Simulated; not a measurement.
System: zincblende GaSb, space group F-43m (No. 216), 2 atoms in the primitive cell, relaxed with r2SCAN; unstrained, cubic a = 6.132 Å. The cell is strained along z with the other two lengths held; symmetry fixes the atoms. Points keep the names of the unstrained cell; those that the strain makes unlike carry their directions on the cubic axes x, y, z. Computed with an electronic-structure code: r2SCAN, built-in PAW set, no spin polarisation, no spin-orbit coupling, 8×8×8 k mesh, 500 eV cutoff, Fermi-Dirac smearing of 0.02 eV.

At 0 % the lowest conduction levels at the points plotted lie 0.41 eV (Γ), 0.68 eV (L), 1.14 eV (X [001]) and 1.14 eV (X [100]/[010]) above the valence top at Γ.

### How does each level move from −3.34 % to +1.11 %?

Γ falls by 0.22 eV, L goes from 0.61 through a maximum of 0.68 eV near 0 % to 0.63 eV, X [001] rises by 0.40 eV and X [100]/[010] goes from 1.06 through a maximum of 1.14 eV near 0 % to 1.10 eV. Unstrained, the X points are equivalent. At −3.34 % the lowest conduction level is 0.78 eV at X [001] and 1.06 eV at X [100]/[010] above the valence top, a splitting of 0.28 eV, or 84 meV for each 1 % of strain on average.

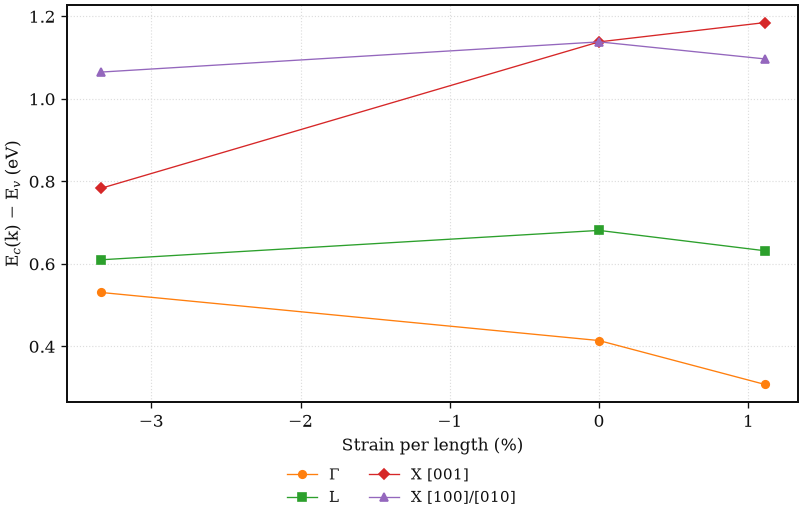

Lowest conduction level at each named k point, counted from the valence-band top at Γ.

```csv
strain,Γ (eV),L (eV),X [001] (eV),X [100]/[010] (eV)
−3.34 %,0.53,0.61,0.78,1.06
0 %,0.41,0.68,1.14,1.14
+1.11 %,0.31,0.63,1.18,1.10
```

The strain splits the threefold valence top at Γ, and levels count from its highest part. Spin-orbit coupling is left out, which matters for Sb. The PAW data sets were made with another functional. LDA, GGA and most meta-GGA functionals understate gaps.

Timing: 3 timed runs behind this (r2SCAN single point; inputs of 2 atoms) took 3 to 4.8 s of wall time each, on 2 to 4 threads of AMD EPYC 7R13 (Zen 3) or Intel Xeon Platinum 8488C (Sapphire Rapids), where recorded. Some hosts were shared, so the times are rough. The program was a development build.
